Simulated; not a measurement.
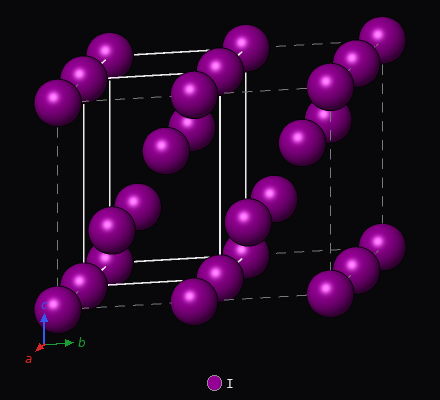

I (R-3m, No. 166): the end point of a relaxation with DFT r2SCAN, scalar-relativistic, plane waves, PAW; the starting structure was generated, so it need not be a known form of this composition.

```cif
data_structure
_symmetry_space_group_name_H-M 'R-3m:H'
_symmetry_Int_Tables_number 166
_cell_length_a 4.5870
_cell_length_b 4.5870
_cell_length_c 6.6459
_cell_angle_alpha 90.000
_cell_angle_beta 90.000
_cell_angle_gamma 120.000
_cell_volume 121.10
loop_
_atom_site_label
_atom_site_type_symbol
_atom_site_symmetry_multiplicity
_atom_site_Wyckoff_symbol
_atom_site_fract_x
_atom_site_fract_y
_atom_site_fract_z
_atom_site_occupancy
I1 I 3 a 0.00000 0.00000 0.00000 1
```

### What will a projected-potential map along [211] show? Computed as the sum of neutral-atom potentials (tabulated electron scattering factors, B = 0.3 Å²) projected along the beam and smoothed by 0.25 Å; brighter is more positive.

The columns repeat on a centred rectangular net of 4.59 × 5.10 Å (plane group c2mm). All columns are alike (I). The shortest distance between visible columns is 3.43 Å in projection. Along the beam the structure repeats every 3.45 Å (by the cell; the image doesn't show it).

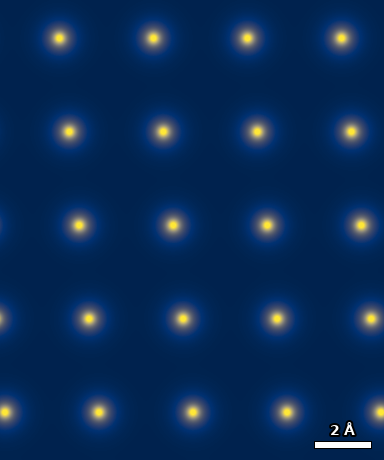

The simulated image.

### What mean inner potential do neutral atoms give for this crystal?

About 13 V (the sum of the forward scattering factors over the cell volume; bonding usually lowers the true value).

Timing: the r2SCAN cell relaxation behind this took 67 s on one thread (processor not recorded). The program was a development build.
